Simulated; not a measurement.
## Electronic structure of Si₂Ge in real space

```yaml
crystal:
  lattice:
    - [3.89949, 0.00000, 0.00000]
    - [-1.94975, 3.37706, 0.00000]
    - [0.00000, 0.00000, 9.55390]
  atoms:
    - { symbol: Si, position: [0.33333, 0.66667, 0.70348] }
    - { symbol: Si, position: [0.00000, 0.00000, 0.37638] }
    - { symbol: Ge, position: [0.66667, 0.33333, 0.04543] }
    - { symbol: Si, position: [0.00000, 0.00000, 0.62362] }
    - { symbol: Si, position: [0.66667, 0.33333, 0.29652] }
    - { symbol: Ge, position: [0.33333, 0.66667, 0.95457] }
```

Space group P-3m1; started from the ordered alloy on diamond lattice prototype, which need not be the ambient phase.

Computed with DFT, r2SCAN, plane waves, PAW.

Core electrons are frozen (PAW), and the valence fields are smoothed inside the atomic spheres.

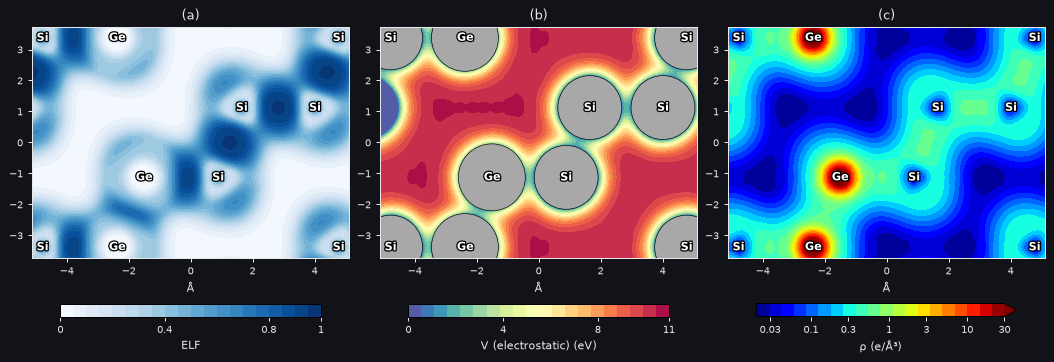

Figure 1. (a) electron localisation function; (b) electrostatic potential energy of an electron; (c) valence charge density (pseudo) on the (110) plane of the conventional cell. Grey discs cover the atomic cores in the potential map.

### Describe what can be read from this map.

- The plane passes through Si and Ge nuclei.
- Si–Si (2.36 Å): the density is about 0.58 e/Å³ at the midpoint; the ELF peaks at about 0.95 between the atoms, as expected for a covalent bond.
- Si–Ge (2.40 Å): the density is about 0.51 e/Å³ at the midpoint; the ELF peaks at about 0.95 between the atoms: localised, covalent bonding.
- Ge–Ge (2.41 Å): the density is about 0.55 e/Å³ at the midpoint; the ELF peaks at about 0.80 between the atoms (a covalent bond).
- Between the atoms the lowest density in this plane is 0.01 e/Å³.
- Outside the cores the potential energy rises away from the atoms and is highest about 2.3 Å from the nearest atoms; its zero is arbitrary.

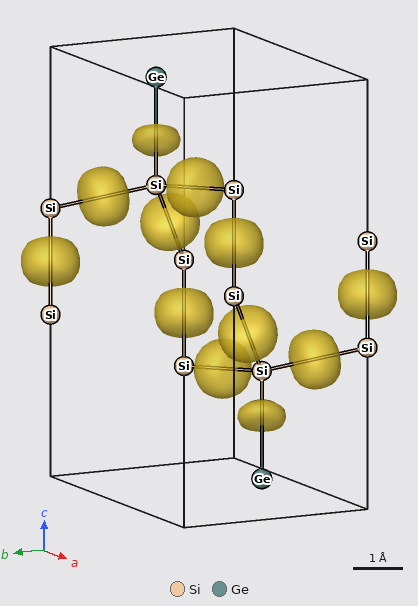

Figure 2. Isosurface of the electron localisation function at 0.85 (yellow), seen at an oblique angle. Only the valence region is drawn (cores and ρ < 0.01 e/Å³ removed). Sticks mark near contacts.

### Describe the localisation domains.

At this value the surface marks out two regions between bonded Ge–Si atoms (shared pairs) and seven regions between bonded Si–Si atoms (shared pairs), counted in one cell of 6 atoms. Regions shared between cells count once.

### Metal or insulator at this level of theory?

It is gapped, with a Kohn–Sham gap of 0.60 eV at the computed k-points, an upper bound to the gap of this method.

The r2SCAN single point behind this (6 atoms in its input) took 12 s of wall time on 4 threads of Arm Neoverse V1, with a peak memory of 0.8 GiB. The command was `dft run input.yaml --threads 4 --pin off --max-ram 6451MiB --backend cpu --events-out ev --progress --plain --runs-dir out`. The host was shared, and the program was a development build.
